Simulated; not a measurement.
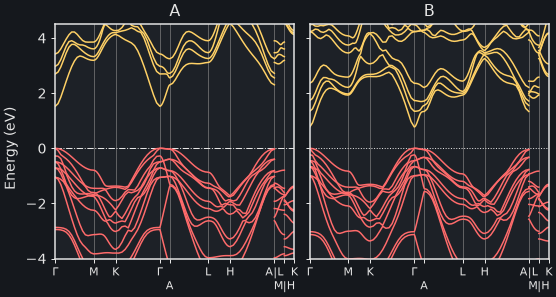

Band structures of two compounds with space group P3m1 and 8 atoms in the cell that differ in one element, each in its own cell. Zero is the valence-band top, or the Fermi level for a metal. Method: DFT PBE, scalar-relativistic, plane waves, PAW, no spin polarisation.

Q: Which panel is which compound? They are Zn₃CdS₄ and Zn₃CdTe₄.

A: A is Zn₃CdS₄; B is Zn₃CdTe₄. Gaps along the path: Zn₃CdS₄ 1.53 eV (direct), at 21.6 Å³ per atom; Zn₃CdTe₄ 0.77 eV (direct), at 31.1 Å³ per atom. Going from S to the heavier Te narrows the gap by 0.75 eV.

Zn₃CdS₄ and Zn₃CdTe₄: the structure is an invented one, so it need not be a known or stable phase. Spin-orbit coupling is left out, which matters for Te.

Run times: of two timed runs behind this (PBE single point), the shorter took 39 s of wall time and the longer 58 s, on 4 threads of AMD EPYC 7R43 (Zen 3) or Intel Xeon 6975P-C (Granite Rapids). Shared hosts; development build.
